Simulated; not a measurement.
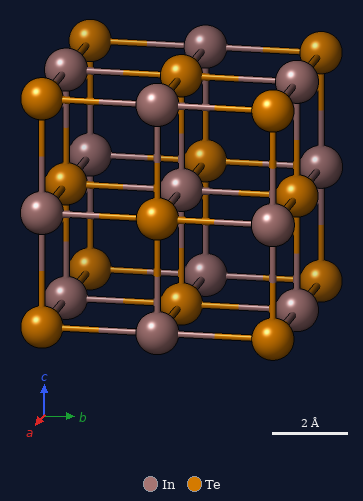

Normal modes of a crystal of InTe (a generated structure), at the zone centre. The picture is a ball-and-stick view of the conventional cell (4 times the calculation's cell), seen slightly off an axis. Lengths and directions refer to the drawn axes.

Theory: DFT PBE, scalar-relativistic, plane waves, PAW. Set-up: plane-wave cutoff 420 eV; k-point mesh 18 × 18 × 18; occupations fermi dirac; smearing width 0.15 eV; no spin polarisation.

The frequencies depend somewhat on the k-mesh and the smearing.

> Give the spectrum at this point.

The calculation's cell holds 2 atoms, so there are 3 optical modes, in 1 level. The optical modes span T₁u. No level is unstable.

```json
{"level": "1", "symmetry": "T₁u", "frequency (cm⁻¹)": "75", "activity": "infrared-active"}
```

In this calculation the crystal has no gap, so free carriers would screen its infrared response.

The modes drawn as arrows (one member of each degenerate set):

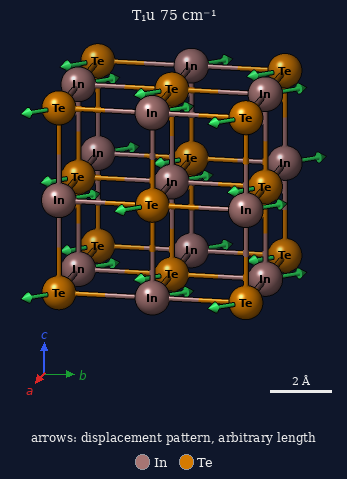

Time and hardware: the PBE phonon run behind this needed 7.2 min of wall time on one thread of Intel Xeon 6975P-C (Granite Rapids), with a peak memory of 2.4 GiB. Command: `dft run input.yaml --threads 1 --pin off --max-ram 3072MiB --backend cpu --events-out ev --progress --plain --runs-dir out`. The host was shared, and the program was a development build.
